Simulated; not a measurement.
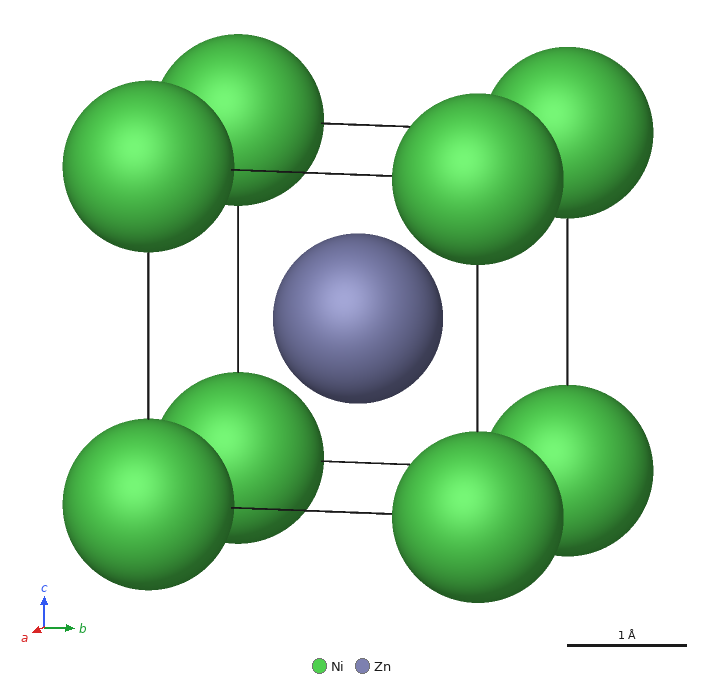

Shown here is a spheres-only view of the crystal, taken slightly off an axis. The parallelepiped is the simulation cell.

```xyz
2
Lattice="2.8707 0.0000 0.0000 0.0000 2.8707 0.0000 0.0000 0.0000 2.8707" Properties=species:S:1:pos:R:3 pbc="T T T"
Ni    0.0000    0.0000    0.0000
Zn    1.4353    1.4353    1.4353
```

Computational set-up: DFT, PAW plane waves, PBE, wavefunction cutoff 420 eV, a 12×12×12 mesh of k-points, Gaussian smearing of 0.19 eV, no spin polarisation (a spin-restricted run, not always the ground state).

Q: State the Bader charges by element.

A: Zn +0.21 e; Ni -0.21 e. Little charge moves, as in a metallic or covalent solid.

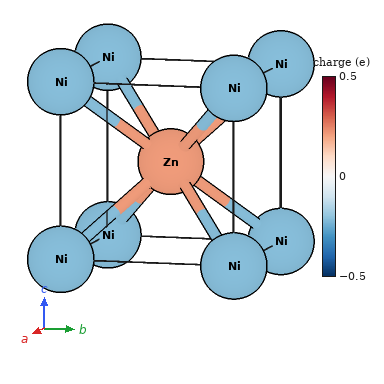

The atoms coloured by those charges.

The model is a generated cell, made by putting these elements into a known structure type (the compound may or may not exist in this form); its atoms and cell weren't optimised. An electronic-structure calculation with the program was run on it.

The run behind this (2 atoms in its input) took 20 s of wall time on one thread (processor not recorded). The program was a development build.
